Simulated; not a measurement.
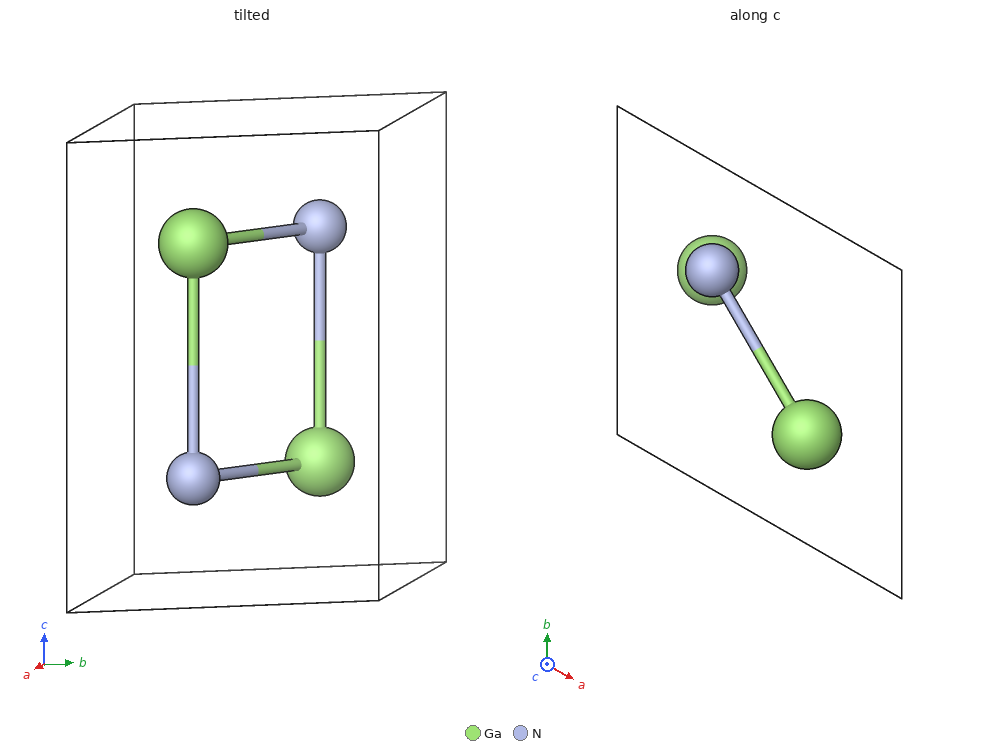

Drawn in the ball-and-stick manner and seen slightly off an axis and along the c axis. Lines trace the edges of the conventional unit cell.

GaN, space group P6_3/mmc (No. 194), a = 3.300 Å, b = 3.300 Å, c = 4.756 Å, α = 90.00°, β = 90.00°, γ = 120.00°. The model was built from a structure type filled with these elements by a generator (whether the compound takes this form wasn't checked). Earlier steps of the study may have refined or changed the cell and positions. It was run through an electronic-structure code as a DFT input.

This one geometry was computed with an electronic-structure code (DFT, plane waves, PAW) at six levels of theory: dielectric-dependent PBE0 (fraction 1/eps_inf of PBE), LDA, PBE0, PBE with spin-orbit coupling, r2SCAN and Hartree-Fock. It was relaxed beforehand with r2SCAN.

### Which level gives the highest pressure at this volume, and what does that say about its equilibrium volume?

Highest: PBE with spin-orbit coupling (6.3 GPa), which points to the largest equilibrium volume. Lowest, with the smallest volume: LDA (-5.3 GPa). Levels within 0.5 GPa of each other can't be told apart.

### How does the band gap change with the level of theory?

LDA: a gap of 1.45 eV, direct; PBE with spin-orbit coupling: a gap of 1.46 eV, direct; r2SCAN: a gap of 1.87 eV, direct; dielectric-dependent PBE0 (fraction 1/eps_inf of PBE): a gap of 2.61 eV, direct; PBE0: a gap of 3.35 eV, direct; Hartree-Fock: a gap of 10.17 eV, direct.

### Collect the results in a table.

| level | cutoff (eV) | k-mesh of the run's cell | gap (eV) | pressure (GPa) |
| --- | --- | --- | --- | --- |
| dielectric-dependent PBE0 (fraction 1/eps_inf of PBE) | 420 | 6×6×4 | 2.61 | 2.1 |
| LDA | 420 | 12×12×6 | 1.45 | -5.3 |
| PBE0 | 420 | 6×6×4 | 3.35 | -0.4 |
| PBE with spin-orbit coupling | 420 | 12×12×6 | 1.46 | 6.3 |
| r2SCAN | 500 | 12×12×6 | 1.87 | 0.0 |
| Hartree-Fock | 420 | 6×6×4 | 10.17 | 0.1 |

Gaps are taken on the k-mesh, the band path or extra points of each run.

Timing: 6 timed runs behind this (inputs of 4 atoms) took 4.4 s to 5.7 min of wall time each (median 72 s), on 2 threads of Arm Neoverse N1. Among them: LDA single point, 4.4 s; r2SCAN single point, 11 s; PBE0 single point, 1.8 min. Launch command: `dft run input.yaml --threads 2 --pin off --max-ram 2211MiB --backend cpu --events-out ev --progress --plain --runs-dir out`. This isn't a like-for-like benchmark. The hosts were shared with other jobs. The program was a development build.
